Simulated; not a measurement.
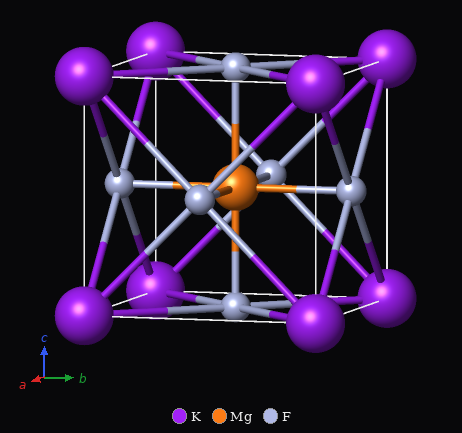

Drawn in the ball-and-stick manner and seen slightly off an axis. The unit cell is drawn as a box.

KMgF3, a = 3.980 Å, b = 3.980 Å, c = 3.960 Å, α = 90.00°, β = 90.00°, γ = 90.00°. Strictly the space group is P4/mmm (No. 123, within 0.01 Å). It is a distorted form of a primitive cubic structure, space group Pm-3m (No. 221) within 0.25 Å: cubic perovskite. The cell started as a structure type filled with these elements by a generator (whether the compound takes this form wasn't checked). The cell was then strained or its atoms displaced on purpose. It was run through an electronic-structure code as a DFT input.

This one geometry was computed with an electronic-structure code (DFT, plane waves, PAW) at three levels of theory: PBE, r2SCAN and HSE06. It was relaxed with r2SCAN and then strained.

### Which level gives the highest pressure at this volume, and what does that say about its equilibrium volume?

Highest: PBE (4.6 GPa), which points to the largest equilibrium volume. Lowest, with the smallest volume: r2SCAN (0.4 GPa). Levels within 0.5 GPa of each other can't be told apart.

### How does the band gap change with the level of theory?

PBE: a gap of 7.40 eV, indirect; r2SCAN: a gap of 8.34 eV, indirect; HSE06: a gap of 9.65 eV, indirect.

### Collect the results in a table.

| level | cutoff (eV) | k-mesh of the run's cell | gap (eV) | pressure (GPa) |
| --- | --- | --- | --- | --- |
| PBE | 420 | 6×6×6 | 7.40 | 4.6 |
| r2SCAN | 500 | 6×6×6 | 8.34 | 0.4 |
| HSE06 | 420 | 4×4×4 | 9.65 | 1.8 |

Gaps are taken on the k-mesh, the band path or extra points of each run.

Wall-clock times with 5 atoms in the input: PBE single point, 2.7 s; r2SCAN single point, 5.3 s; HSE06 single point, 34 s. They ran on 2 threads (processor not recorded). Launch command: `dft run input.yaml --threads 2 --pin off --max-ram 2211MiB --backend cpu --events-out ev --progress --plain --runs-dir out`. The times give a sense of scale, and aren't a controlled comparison. The program was a development build.
